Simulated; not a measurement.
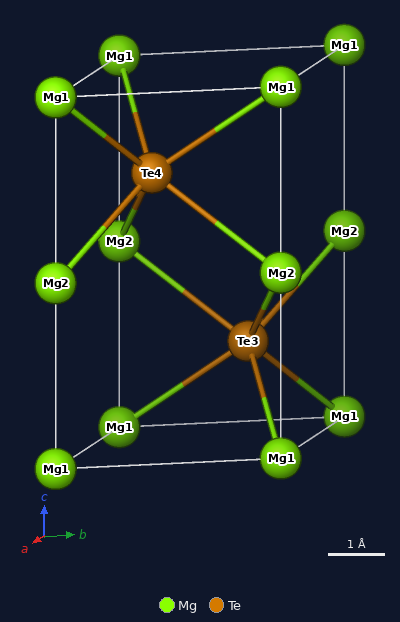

Fig. 1: The structure (ball-and-stick view of the cell of the calculation, seen slightly off an axis; atoms are numbered from 1 in the order of the input).

## What a change does: single-point calculation on MgTe

System: MgTe (P6₃/mmc, 4 atoms in the cell).
Method of run A: independent-particle optics of r2SCAN bands, plane waves, PAW, no spin polarisation.

The structure was built on a prototype by a generator. The geometry comes from this level: r2SCAN. Text and figures count atoms from 1; the logs count them from 0 in places.

**Input file, run A**
```yaml
crystal:
  lattice:
    - [4.2102256343, 0.0, 0.0]
    - [-2.1051128171, 3.6461623549, 0.0]
    - [0.0, 0.0, 6.8610786165]
  atoms:
    - { symbol: Mg, position: [0.0, 0.0, 0.0] }
    - { symbol: Mg, position: [0.0, 0.0, 0.5] }
    - { symbol: Te, position: [0.3333333333, 0.6666666667, 0.25] }
    - { symbol: Te, position: [0.6666666667, 0.3333333333, 0.75] }
kpoints:
  mp_grid: { grid: [6, 6, 4] }
hamiltonian:
  xc: r2scan
scf:
  occupations: { method: fixed }
output:
  optics:
    e_range: [0, 12]
    de: 0.05
    sigma: 0.1
    bands: { spectra_wanted_up_to: 12 }
  write_density: true
  write_potential: true
  elf: true
  volumetric_format: npy
```

Command:
```bash
dft run input.yaml --threads 4 --pin off --max-ram 3686MiB --backend cpu --events-out ev --progress --plain --runs-dir out
```

Hardware: 4 threads of Arm Neoverse N1, 98 GiB of memory available, shared host.

**Output, shortened to warnings, some set-up lines, iterations and results (run A)**
```
Basis set: ecut = 500 eV, 2719 PW (Γ), exchange–correlation on 128×128×216 points (64 copies of the dense FFT grid, shifted against one another)
Symmetry: 24 space group operations
k-points: 21 of 144
Initial density: superposition of atomic densities (neutral atoms: chi_scale 0, normalization atom), corrected by the library's trained network
[...]
SCF iter   1: F=—  HF=-17846.392770 eV  |F-HF|=—  |Δ(HF+E_count)|=         —  Δρ=5.43e-3  dr2=1.76e-2  dr2_τ=3.43e-3  ethr=1.77e-3  ⟨swp⟩=4.9  Hψ=2419  notcnv=0  defer=80
SCF iter   2: F=—  HF=-17846.464675 eV  |F-HF|=—  |Δ(HF+E_count)|=   7.19e-2  Δρ=2.95e-3  dr2=1.09e-2  dr2_τ=1.02e-4  ethr=3.39e-5  ⟨swp⟩=3.0  Hψ=1469  notcnv=0  defer=83
SCF iter   3: F=—  HF=-17846.465568 eV  |F-HF|=—  |Δ(HF+E_count)|=   8.94e-4  Δρ=7.05e-4  dr2=6.00e-4  dr2_τ=2.52e-5  ethr=2.10e-5  ⟨swp⟩=2.4  Hψ=854  notcnv=0  defer=83
SCF iter   4: F=—  HF=-17846.465707 eV  |F-HF|=—  |Δ(HF+E_count)|=   1.39e-4  Δρ=1.93e-4  dr2=3.41e-5  dr2_τ=8.11e-7  ethr=1.15e-6  ⟨swp⟩=2.0  Hψ=1031  notcnv=0  defer=83
SCF iter   5: F=—  HF=-17846.465722 eV  |F-HF|=—  |Δ(HF+E_count)|=   1.55e-5  Δρ=5.64e-5  dr2=5.79e-6  dr2_τ=6.06e-8  ethr=6.56e-8  ⟨swp⟩=2.0  Hψ=1181  notcnv=0  defer=56
SCF iter   6: F=—  HF=-17846.465718 eV  |F-HF|=—  |Δ(HF+E_count)|=   4.34e-6  Δρ=1.15e-5  dr2=1.35e-7  dr2_τ=3.01e-9  ethr=1.11e-8  ⟨swp⟩=2.0  Hψ=1013  notcnv=0  defer=40
SCF iter   7: F=—  HF=-17846.465718 eV  |F-HF|=—  |Δ(HF+E_count)|=   3.11e-7  Δρ=1.87e-6  dr2=4.56e-9  dr2_τ=9.51e-11  ethr=2.60e-10  ⟨swp⟩=2.1  Hψ=985  notcnv=0  defer=37
SCF iter   8: F=—  HF=-17846.465718 eV  |F-HF|=—  |Δ(HF+E_count)|=   6.52e-9  Δρ=4.00e-7  dr2=1.81e-10  dr2_τ=2.55e-12  ethr=8.77e-12  ⟨swp⟩=2.0  Hψ=1124  notcnv=0  defer=37
SCF iter   9: F=-17846.465718 eV  HF=-17846.465718 eV  |F-HF|=7.28e-12  |Δ(HF+E_count)|=  1.24e-10  Δρ=8.63e-8  dr2=8.67e-12  dr2_τ=1.22e-13  ethr=1.00e-12  ⟨swp⟩=9.3  …
SCF 1 converged in 9 iterations: F = -17846.465718 eV  dr2 = 8.67e-12
NSCF: frozen V_eff on 21 k-points
Optics k sum: 0 of 21 k-points
Optics k sum: 2 of 21 k-points
Optics k sum: 3 of 21 k-points
Optics k sum: 4 of 21 k-points
Optics k sum: 5 of 21 k-points
Optics k sum: 6 of 21 k-points
Optics k sum: 7 of 21 k-points
Optics k sum: 8 of 21 k-points
Optics k sum: 9 of 21 k-points
Optics k sum: 10 of 21 k-points
Optics k sum: 11 of 21 k-points
Optics k sum: 12 of 21 k-points
Optics k sum: 13 of 21 k-points
Optics k sum: 14 of 21 k-points
Optics k sum: 15 of 21 k-points
Optics k sum: 16 of 21 k-points
Optics k sum: 17 of 21 k-points
Optics k sum: 18 of 21 k-points
Optics k sum: 19 of 21 k-points
Optics k sum: 20 of 21 k-points
Optics k sum: 21 of 21 k-points
Optics k sum: 0 of 21 k-points
Optics k sum: 2 of 21 k-points
Optics k sum: 3 of 21 k-points
Optics k sum: 4 of 21 k-points
Optics k sum: 5 of 21 k-points
Optics k sum: 6 of 21 k-points
Optics k sum: 7 of 21 k-points
Optics k sum: 8 of 21 k-points
Optics k sum: 9 of 21 k-points
Optics k sum: 10 of 21 k-points
Optics k sum: 11 of 21 k-points
Optics k sum: 12 of 21 k-points
Optics k sum: 13 of 21 k-points
Optics k sum: 14 of 21 k-points
Optics k sum: 15 of 21 k-points
Optics k sum: 16 of 21 k-points
Optics k sum: 17 of 21 k-points
Optics k sum: 18 of 21 k-points
Optics k sum: 19 of 21 k-points
Optics k sum: 20 of 21 k-points
Optics k sum: 21 of 21 k-points
[...]
```

Run B used a changed input.

**The two runs side by side**

| quantity | run A | run B |
| --- | --- | --- |
| outcome | converged | converged |
| free energy per atom (eV) | −4461.6164 | −4452.7118 |
| gap on the mesh (eV) | 1.40 | 0.85 |
| SCF iterations | 9 | 9 |
| irreducible k-points | 21 | 21 |
| plane waves at Γ | 2719 | 2021 |
| wall time (shared host) | 76 s | 51 s |

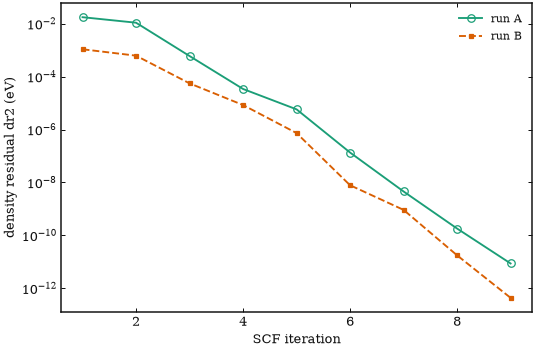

Fig. 2: Convergence of the two runs: density residual dr2 against the SCF iteration. Run A takes 9 iterations in all, and run B takes 9.

Which change of the input explains these differences?

The change (lines with − go, lines with + come):
```diff
-  xc: r2scan
+  xc: pbe
```

The total energies belong to different methods, so their difference says nothing on which is more stable or more accurate. The gap on the mesh goes from 1.40 to 0.85 eV. The functional changes from r2SCAN to PBE. The number of SCF iterations is the same. The default cutoff goes from 500 to 420 eV with the change. The plane waves at Γ go from 2719 to 2021. On the same kind of shared host run B took about 0.67 times as long.

**Output, shortened to warnings, some set-up lines, iterations and results (run B)**
```
Basis set: ecut = 420 eV, 2021 PW (Γ)
Symmetry: 24 space group operations
k-points: 21 of 144
Initial density: superposition of atomic densities (neutral atoms: chi_scale 0, normalization atom), corrected by the library's trained network
[...]
SCF iter   1: F=—  HF=-17810.849360 eV  |F-HF|=—  |Δ(HF+E_count)|=         —  Δρ=1.05e-3  dr2=1.08e-3  ethr=1.77e-3  ⟨swp⟩=5.0  Hψ=2491  notcnv=0  defer=80
SCF iter   2: F=—  HF=-17810.847185 eV  |F-HF|=—  |Δ(HF+E_count)|=   2.18e-3  Δρ=6.65e-4  dr2=6.19e-4  ethr=2.08e-6  ⟨swp⟩=2.7  Hψ=1440  notcnv=0  defer=83
SCF iter   3: F=—  HF=-17810.847259 eV  |F-HF|=—  |Δ(HF+E_count)|=   7.32e-5  Δρ=2.35e-4  dr2=5.56e-5  ethr=1.19e-6  ⟨swp⟩=3.0  Hψ=1051  notcnv=0  defer=83
SCF iter   4: F=—  HF=-17810.847296 eV  |F-HF|=—  |Δ(HF+E_count)|=   3.71e-5  Δρ=8.80e-5  dr2=8.43e-6  ethr=1.07e-7  ⟨swp⟩=2.0  Hψ=802  notcnv=0  defer=72
SCF iter   5: F=—  HF=-17810.847288 eV  |F-HF|=—  |Δ(HF+E_count)|=   7.59e-6  Δρ=2.32e-5  dr2=7.34e-7  ethr=1.62e-8  ⟨swp⟩=2.0  Hψ=1176  notcnv=0  defer=51
SCF iter   6: F=—  HF=-17810.847289 eV  |F-HF|=—  |Δ(HF+E_count)|=   4.41e-7  Δρ=2.70e-6  dr2=7.84e-9  ethr=1.41e-9  ⟨swp⟩=2.0  Hψ=1012  notcnv=0  defer=39
SCF iter   7: F=—  HF=-17810.847289 eV  |F-HF|=—  |Δ(HF+E_count)|=  5.42e-10  Δρ=7.68e-7  dr2=9.18e-10  ethr=1.51e-11  ⟨swp⟩=2.0  Hψ=1011  notcnv=0  defer=39
SCF iter   8: F=—  HF=-17810.847289 eV  |F-HF|=—  |Δ(HF+E_count)|=  7.28e-12  Δρ=1.17e-7  dr2=1.76e-11  ethr=1.76e-12  ⟨swp⟩=2.0  Hψ=1180  notcnv=0  defer=39
SCF iter   9: F=-17810.847289 eV  HF=-17810.847289 eV  |F-HF|=3.64e-12  |Δ(HF+E_count)|=  1.82e-11  Δρ=2.11e-8  dr2=4.35e-13  ethr=1.00e-12  ⟨swp⟩=10.2  Hψ=3062  notcnv=0
SCF 1 converged in 9 iterations: F = -17810.847289 eV  dr2 = 4.35e-13
NSCF: frozen V_eff on 21 k-points
Optics k sum: 0 of 21 k-points
Optics k sum: 2 of 21 k-points
Optics k sum: 3 of 21 k-points
Optics k sum: 4 of 21 k-points
Optics k sum: 5 of 21 k-points
Optics k sum: 6 of 21 k-points
Optics k sum: 7 of 21 k-points
Optics k sum: 8 of 21 k-points
Optics k sum: 9 of 21 k-points
Optics k sum: 10 of 21 k-points
Optics k sum: 11 of 21 k-points
Optics k sum: 12 of 21 k-points
Optics k sum: 13 of 21 k-points
Optics k sum: 14 of 21 k-points
Optics k sum: 15 of 21 k-points
Optics k sum: 16 of 21 k-points
Optics k sum: 17 of 21 k-points
Optics k sum: 18 of 21 k-points
Optics k sum: 19 of 21 k-points
Optics k sum: 20 of 21 k-points
Optics k sum: 21 of 21 k-points
Optics k sum: 0 of 21 k-points
Optics k sum: 2 of 21 k-points
Optics k sum: 3 of 21 k-points
Optics k sum: 4 of 21 k-points
Optics k sum: 5 of 21 k-points
Optics k sum: 6 of 21 k-points
Optics k sum: 7 of 21 k-points
Optics k sum: 8 of 21 k-points
Optics k sum: 9 of 21 k-points
Optics k sum: 10 of 21 k-points
Optics k sum: 11 of 21 k-points
Optics k sum: 12 of 21 k-points
Optics k sum: 13 of 21 k-points
Optics k sum: 14 of 21 k-points
Optics k sum: 15 of 21 k-points
Optics k sum: 16 of 21 k-points
Optics k sum: 17 of 21 k-points
Optics k sum: 18 of 21 k-points
Optics k sum: 19 of 21 k-points
Optics k sum: 20 of 21 k-points
Optics k sum: 21 of 21 k-points
[...]
```
